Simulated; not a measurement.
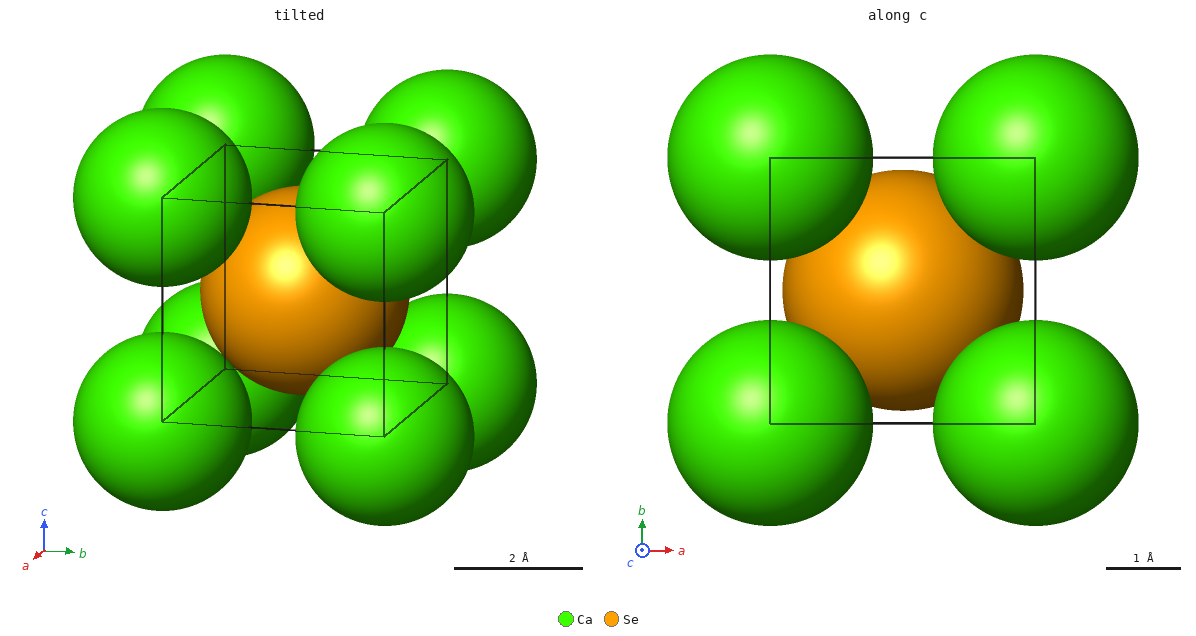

This space-filling model is shown slightly off an axis and along the c axis. The edges of the conventional unit cell are marked.

CaSe, caesium chloride (CsCl, B2) type, space group Pm-3m (No. 221), a = 3.635 Å, b = 3.635 Å, c = 3.635 Å, α = 90.00°, β = 90.00°, γ = 90.00°. Source of the structure: a structure type filled with these elements by a generator (whether the compound takes this form wasn't checked). Earlier steps of the study may have refined or changed the cell and positions. It was run through an electronic-structure code as a DFT input.

This one geometry was computed with an electronic-structure code (DFT, plane waves, PAW) at six levels of theory: r2SCAN, PBE with spin-orbit coupling, dielectric-dependent PBE0 (fraction 1/eps_inf of PBE), PBE, LC-wPBE and PBE0. It was relaxed beforehand with r2SCAN.

> How does the band gap change with the level of theory?

PBE with spin-orbit coupling: a gap of 0.77 eV, direct; PBE: a gap of 0.77 eV, direct; r2SCAN: a gap of 1.24 eV, direct; dielectric-dependent PBE0 (fraction 1/eps_inf of PBE): a gap of 1.52 eV, direct; PBE0: a gap of 2.21 eV, direct; LC-wPBE: a gap of 6.01 eV, direct.

> Collect the results in a table.

| level | cutoff (eV) | k-mesh of the run's cell | gap (eV) | pressure (GPa) |
| --- | --- | --- | --- | --- |
| r2SCAN | 500 | 8×8×8 | 1.24 | 0.0 |
| PBE with spin-orbit coupling | 420 | 8×8×8 | 0.77 | 0.7 |
| dielectric-dependent PBE0 (fraction 1/eps_inf of PBE) | 420 | 6×6×6 | 1.52 | 0.4 |
| PBE | 420 | 8×8×8 | 0.77 | 0.6 |
| LC-wPBE | 420 | 6×6×6 | 6.01 | -0.5 |
| PBE0 | 420 | 6×6×6 | 2.21 | 0.1 |

Gaps are taken on the k-mesh, the band path or extra points of each run.

Time and hardware: 6 timed runs behind this (inputs of 2 atoms) took 1.5 s to 2 min of wall time each (median 16 s), on 2 threads of Arm Neoverse V2. Of these: PBE band structure, 1.5 s; r2SCAN single point, 2.5 s; LC-wPBE single point, 25 s; PBE0 single point, 38 s. Launch command: `dft run input.yaml --threads 2 --pin off --max-ram 2211MiB --backend cpu --events-out ev --progress --plain --runs-dir out`. This isn't a like-for-like benchmark. The hosts were shared with other jobs. The program was a development build.
